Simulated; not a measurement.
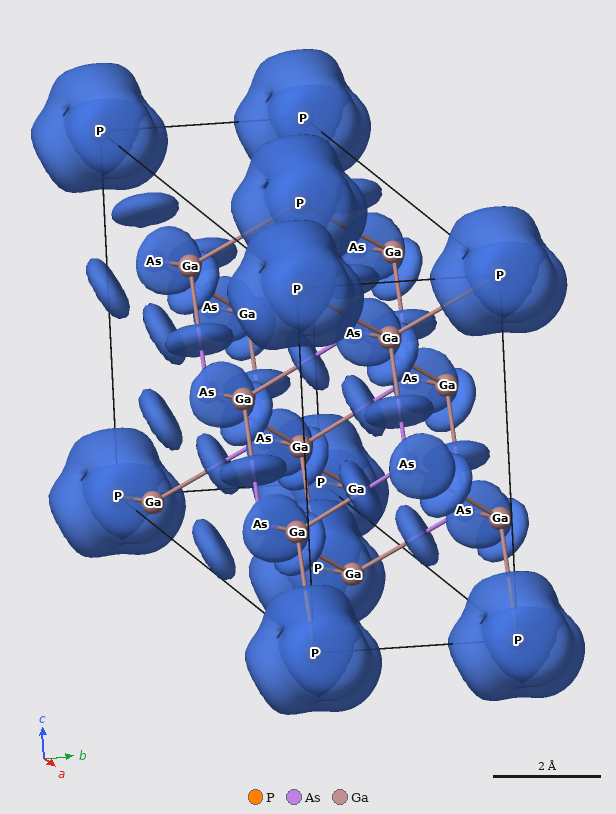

*Ga₄As₃P. Isosurface of the electron localisation function at 0.7 (blue), seen slightly off an axis. Core shells and regions of very low density are left out. Sticks mark near contacts.*

Space group Cm; started from the ordered alloy on zincblende lattice prototype, which need not be the ambient phase; computed pressure about 3 GPa in this cell.

Method: DFT, PBE with spin-orbit coupling, plane waves, PAW.

Question: Where are the electrons localised?

Answer: At this value the surface marks out 24 regions between bonded As–Ga atoms (shared pairs) and two regions on P in which the atom's valence shell and bonds are merged, counted in one cell of 16 atoms. Any copies at cell faces, edges or corners count once.

Values along some short contacts:
Ga–P (2.37 Å): the ELF peaks at about 0.90 in the valence shell of P, 0.8 Å from its nucleus, and is about 0.75 at the midpoint. Ga–As (2.43 Å): the ELF peaks at about 0.80 between the atoms; a shared electron pair.

Question: Does the calculation make it a metal, or give it a gap?

Answer: It is gapped, with a Kohn–Sham gap of 0.66 eV on the k-point mesh (the band edges may lie off the mesh, which would make the gap smaller).

Run time: the run behind this (8 atoms in its input) took 2.1 min of wall time on 4 threads of Arm Neoverse V2, with a peak memory of 2.8 GiB. The command was `dft run input.yaml --threads 4 --pin off --max-ram 6451MiB --backend cpu --events-out ev --progress --plain --runs-dir out`. The host was shared with other jobs. The program was a development build.
